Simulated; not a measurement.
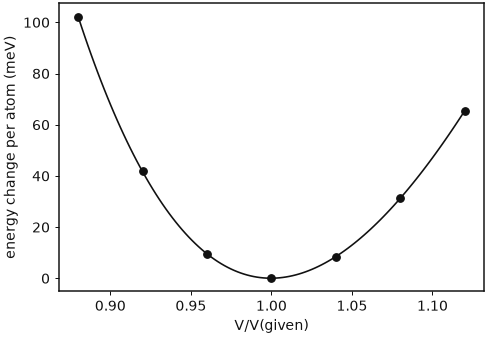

Caption: Energy change per atom against V/V(given) for Te, space group Im-3m (No. 229).

V(given) is 27.02 Å³/atom.

A third-order Birch–Murnaghan fit gives V0 = 27.01 Å³/atom, B0 = 66.4 GPa and B′ = 4.7. The energy change per atom is 102 meV at V/V(given) 0.88 and 65 meV at 1.12; the lowest computed point is at V/V(given) 1.00 (0 meV), in a single well.

Calculation: plane-wave DFT, scalar-relativistic PAW made under PBE with cores redone for the functional, no dispersion; the given relaxed cell is scaled uniformly, energy at zero smearing counts from the unscaled cell, pressure at the given Fermi-Dirac smearing is positive in compression. Level: PBEsol, no spin polarisation.

wave cutoff 420 eV; smearing width 0.1 eV; k mesh 13×13×13.

Cell as given: a = 3.274 Å, b = 3.274 Å, c = 3.274 Å, α = 109.47°, β = 109.47°, γ = 109.47°; 1 atom.

Cost: 7 timed runs behind this (PBEsol equation of state) needed 0.78 to 1.1 s of wall time each (median 0.83 s), on 2 threads (processor not recorded). The program was a development build.
